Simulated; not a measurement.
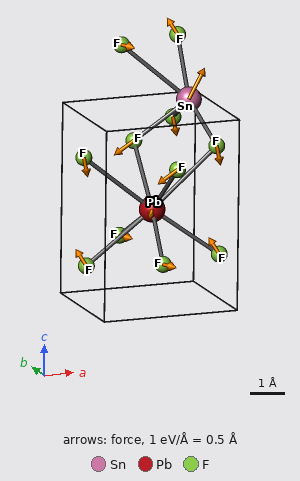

Starting geometry of solid SnPbF4 (built on the NaHoF4-123 type type) with the computed forces as orange arrows. Style: ball-and-stick. Shown: the cell of the calculation, slightly off an axis.

Case: shaken.

These are results of DFT, PBEsol, plane waves, PAW, not measurements. Settings: plane-wave cutoff 420 eV; k-point mesh 4 × 4 × 4; occupations fermi dirac; smearing width 0.05 eV; no spin polarisation; cell and atoms relaxed; force threshold 0.01 eV/Å; at most 120 steps.

> Is this structure relaxed? If not, where do the atoms go?

It isn't relaxed: the largest force vector, on the Sn atom, is 2.14 eV/Å. The final displacements follow the starting forces only in part (cosine between the two patterns 0.69). The largest move relative to the cell is that of an F atom, 0.37 Å along [3 −1 −1]. By element the largest moves are F 0.37 Å, Sn 0.34 Å, Pb 0.17 Å. Cell: a 4.142 → 4.226 Å (+2.0 %), b 4.085 → 4.225 Å (+3.4 %), c 5.840 → 5.772 Å (−1.2 %), α 92.1° → 90.0°, β 89.1° → 90.0°, γ 90.5° → 89.3°. Volume +4.3 %. Near-neighbour distances that change, for instance: F–Sn 2.276 → 2.828 Å, F–Sn 2.689 → 2.297 Å, F–Sn 2.042 → 2.297 Å, F–Pb 2.272 → 2.502 Å. Bond angles that change, for instance: F–Sn–F 64.7° → 77.4°, F–Pb–F 73.0° → 65.4°, F–Sn–F 111.0° → 118.2°. The space group (tolerance 0.01 Å) goes from P1 (No. 1) to Amm2 (No. 38). After 9 accepted moves (12 points after the start) the energy has fallen by 124 meV per atom. The largest force component goes from 1.7 to 0.0007 eV/Å. The pressure goes from 5.02 to 0.00 GPa. The SCF was repeated 3 times at an unchanged geometry on a basis and grid sized afresh for the cell, which shifted the energy by 3.0 meV per atom at most. Cost: 2 min on 2 threads of Intel(R) Xeon(R) Processor @ 2.50GHz (Skylake/Cascade Lake), with other jobs on the host, peak memory 0.44 GiB.
